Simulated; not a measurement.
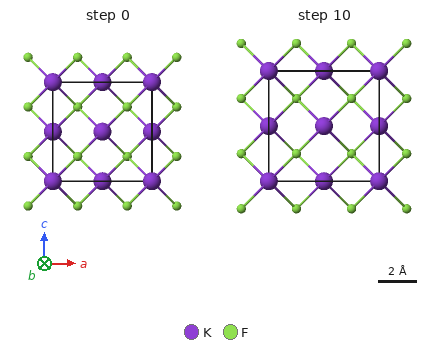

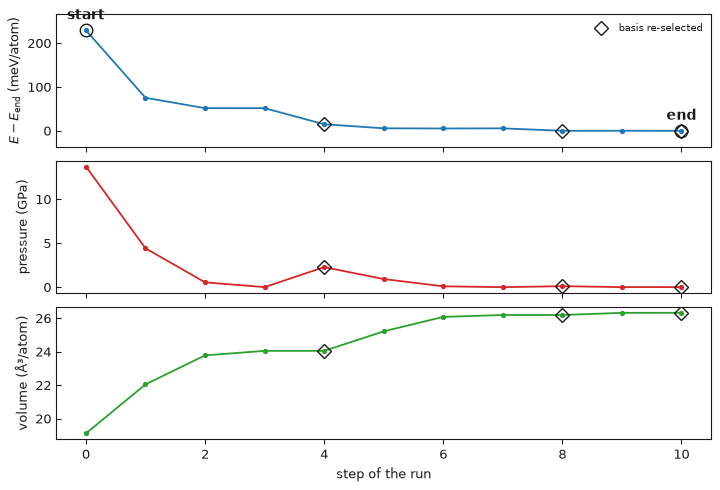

First and last geometry of a relaxation of crystalline KF (built on the zincblende type), with the history of the run. Style: ball-and-stick. Shown: the conventional cell (4 times the calculation's cell), along the b axis. Lengths and directions refer to the drawn axes.

Level of theory: DFT, PBE, plane waves, PAW. Set-up: plane-wave cutoff 420 eV; k-point mesh 8 × 8 × 8; occupations fermi dirac; smearing width 0.02 eV; no spin polarisation; cell and atoms relaxed; force threshold 0.005 eV/Å.

### Read the history and describe the run.

It converged. The atoms keep their places relative to the cell (all moves are under 0.005 Å). Cell: a = b = c 5.348 → 5.950 Å (+11.3 %). Volume +37.7 %. Among the contacts that change: F–K 2.316 → 2.576 Å. The space group stays F-43m (No. 216). After 7 accepted moves (10 points after the start) the energy has fallen by 229 meV per atom. All forces vanish by symmetry, so only the cell relaxes. Pressure: 13.73 GPa at the start and 0.01 GPa at the end. The SCF was repeated 3 times at an unchanged geometry on a basis and grid sized afresh for the cell, which shifted the energy by 36.7 meV per atom at most.

Run time: the PBE relaxation behind this (2 atoms in its input) took 8.1 s (wall time) on 2 threads of Arm Neoverse V1. Command: `dft run input.yaml --threads 2 --pin off --max-ram 2211MiB --backend cpu --events-out ev --progress --plain --runs-dir out`. The host was shared with other jobs. The program was a development build.
